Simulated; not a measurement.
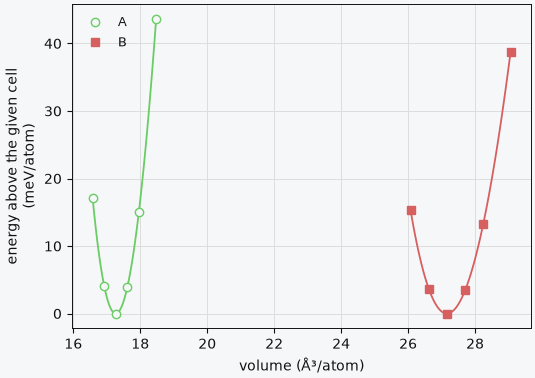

The figure compares two calculations of the energy against volume, each curve from its own zero. The first is for ThAs, space group Fm-3m (No. 225) (cell built by us, not taken from a database).

The cell holds 2 atoms.

Method: plane-wave density functional theory, PAW datasets, Gaussian smearing 0.05 eV: equation of state, the given cell scaled in volume with shape and atoms relaxed at each volume (as far as symmetry leaves them free); third-order Birch-Murnaghan fit. Level: r2SCAN, no spin polarisation.

- PAW set: soft_2
- wave cutoff: 500 eV
- k mesh: 10×10×10

In the second, As is replaced by N on all its sites, which gives ThN in the same structure. The second calculation uses k mesh 12×12×12.

Question: Which of A and B is the second calculation, and what did the change do?

Answer: A. The equilibrium volume falls from 27.16 to 17.27 Å³/atom (−36 %) and the bulk modulus rises from 105 to 186 GPa (+77 %).

V0 and the bulk modulus come from third-order Birch–Murnaghan fits.

Time and hardware: 12 of the runs behind this (r2SCAN single point; inputs of 2 atoms) took 4.8 to 22 s of wall time each (median 7.2 s), on 2 threads (processor not recorded). The program was a development build.
